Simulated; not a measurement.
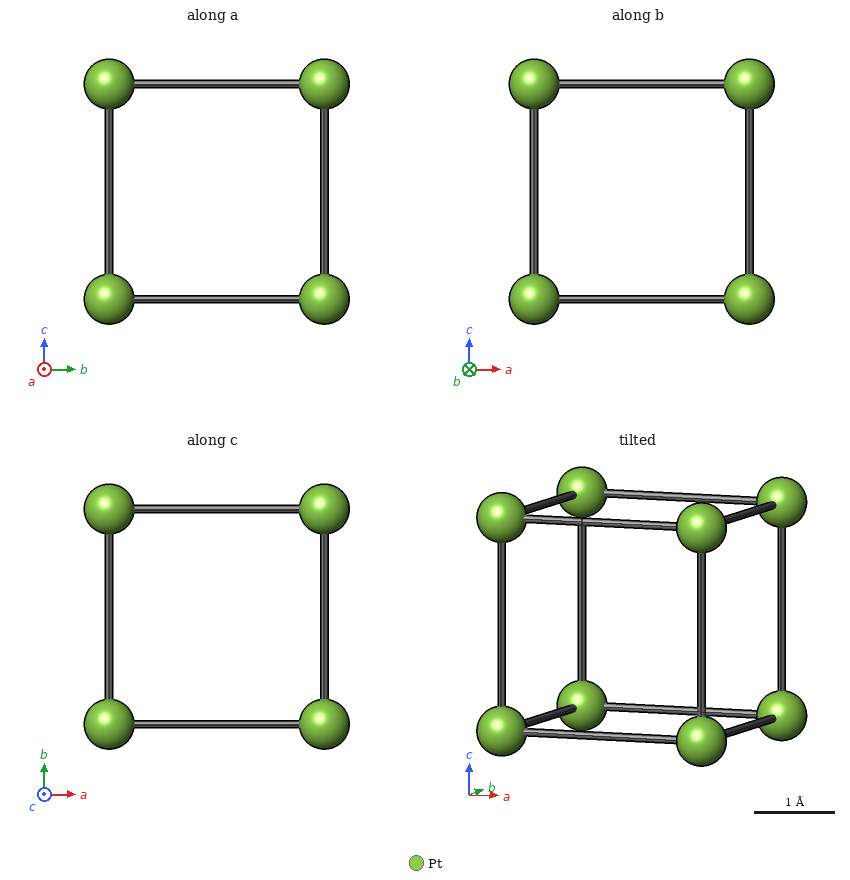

An orthographic ball-and-stick view of the structure, along the a axis, along the b axis, along the c axis and slightly off an axis. The edges of the conventional unit cell are marked.

Lattice parameters: a = 2.694 Å, b = 2.694 Å, c = 2.694 Å, α = 90.00°, β = 90.00°, γ = 90.00°. Put a along x and b in the xy plane.

> Put the structure into a POSCAR file.

```
Pt
1.0
     2.694    0.000    0.000
     0.000    2.694    0.000
     0.000    0.000    2.694
Pt
1
Direct
  0.0000 0.0000 0.0000
```

It goes back to a structure type filled with this element by a generator (whether the element takes this form wasn't checked). Earlier steps of the study may have refined or changed the cell and positions. The program was used for an electronic-structure calculation on it.

At this level of theory the cell isn't at rest (stretched, at -12 GPa), so its distances can differ from those at equilibrium, the more so the softer the solid.

Run time: the PBE equation of state behind this took 2.3 s of wall time on one thread of Intel Xeon Platinum 8259CL (Skylake/Cascade Lake). The host was shared, so the time is rough. The program was a development build.
